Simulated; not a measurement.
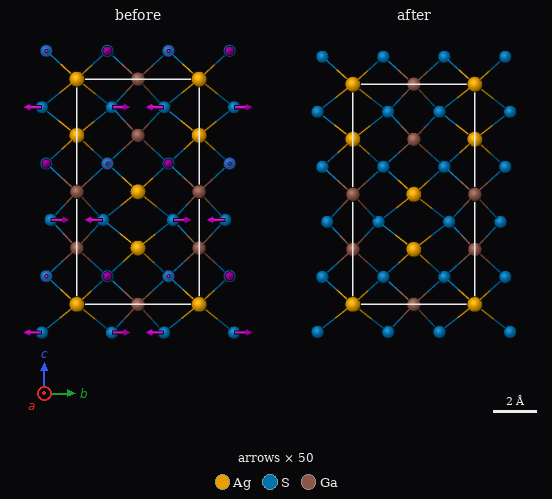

The structure of solid GaAgS2 (a generated structure, set up in I-42d) before (left) and after (right) a relaxation, at one scale. The purple arrows give the displacements (the part carried along by the change of the cell is left out), 50 times their true length.

A ball-and-stick model of the conventional cell (2 times the calculation's cell), seen along the a axis. Lengths and directions refer to the drawn axes.

Theory: DFT, r2SCAN, plane waves, PAW.

Input
```yaml
crystal:
  lattice:
    - [-2.8844199074, 2.8844199074, 5.3184817143]
    - [2.8844199074, -2.8844199074, 5.3184817143]
    - [2.8844199074, 2.8844199074, -5.3184817143]
  atoms:
    - { symbol: Ag, position: [0.0, 0.0, 0.0] }
    - { symbol: S, position: [0.375, 0.4110556246, 0.5360556246] }
    - { symbol: Ag, position: [0.75, 0.25, 0.5] }
    - { symbol: S, position: [0.1610556246, 0.625, 0.0360556246] }
    - { symbol: Ga, position: [0.5, 0.5, 0.0] }
    - { symbol: S, position: [0.875, 0.8389443754, 0.4639443754] }
    - { symbol: Ga, position: [0.25, 0.75, 0.5] }
    - { symbol: S, position: [0.5889443754, 0.125, -0.0360556246] }
kpoints:
  mp_grid: { grid: [6, 6, 6] }
hamiltonian:
  xc: r2scan
scf:
  occupations: { method: fermi_dirac, width: 0.02 }
relax:
  f_tol: 0.005
  cell: {}
```

Run as
```bash
dft run input.yaml --threads 4 --pin off --max-ram 7372MiB --backend cpu --events-out ev --progress --plain --runs-dir out
```

Question: What changed between the two?

Answer: The energy falls by 5.3 meV per atom in 4 accepted moves (5 points after the start). The largest force component goes from 0.23 to 0.0007 eV/Å. Pressure: −2.01 GPa at the start and 0.00 GPa at the end. The SCF was repeated once at an unchanged geometry on a basis and grid sized afresh for the cell, which shifted the energy by 0.2 meV per atom at most. The largest moves relative to the cell, 0.019 Å, are those of S2, S4, S6 and S8. S8 goes along −b. Ga and Ag stay in place. The drawn cell changes as follows: a = b 5.769 → 5.756 Å (−0.2 %), c 10.637 → 10.393 Å (−2.3 %); the volume changes by −2.7 %. Some distances before and after: Ga5–S6 2.318 → 2.287 Å, Ag1–S2 2.563 → 2.556 Å. The space group stays I-42d (No. 122). Cost: 30 s on 4 threads of Intel(R) Xeon(R) 6975P-C (Granite Rapids), on a shared host, peak memory 1.2 GiB.
